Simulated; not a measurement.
Zn (Fmmm, No. 69): the geometry relaxed with the program, DFT r2SCAN, scalar-relativistic, plane waves, PAW; the starting structure was generated, so it need not be a known form of this composition.

```
Zn
1.0
     2.55551    0.00000    0.00000
     0.00000    4.36277    0.00000
     0.00000    0.00000   11.64601
Zn
8
Direct
  0.50000 0.00000 0.36648
  0.00000 0.00000 0.13352
  0.50000 0.50000 0.86648
  0.00000 0.50000 0.63352
  0.00000 0.00000 0.86648
  0.50000 0.00000 0.63352
  0.00000 0.50000 0.36648
  0.50000 0.50000 0.13352
```

**What will a Z-contrast image along [011] show? The image is simulated as a sum over atoms of Z^1.6, blurred by a 0.66 Å probe (no channelling).**

The columns repeat on a centred rectangular net of 2.56 × 4.09 Å (plane group c2mm). All columns are alike (Zn). The shortest distance between visible columns is 1.09 Å in projection. Along the beam the structure repeats every 6.22 Å (by the cell; the image doesn't show it).

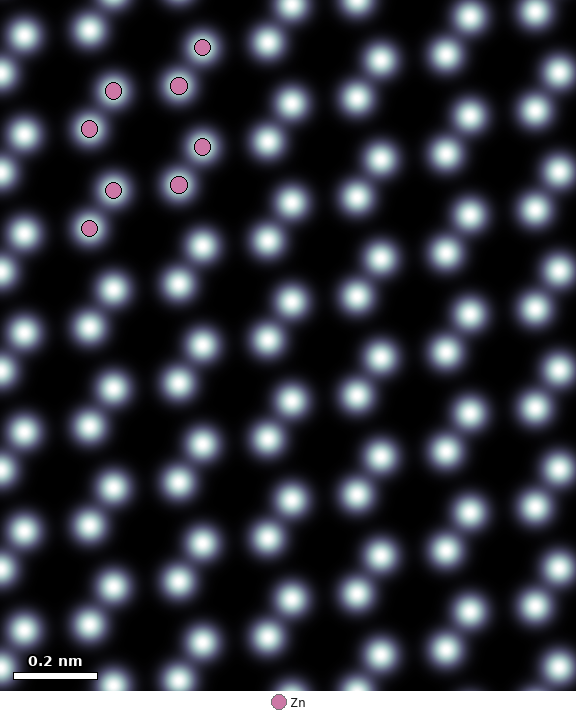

The simulated image, with the columns of the model marked in one corner.

The r2SCAN cell relaxation behind this (2 atoms in its input) needed 36 min of wall time on one thread (processor not recorded). The program was a development build.
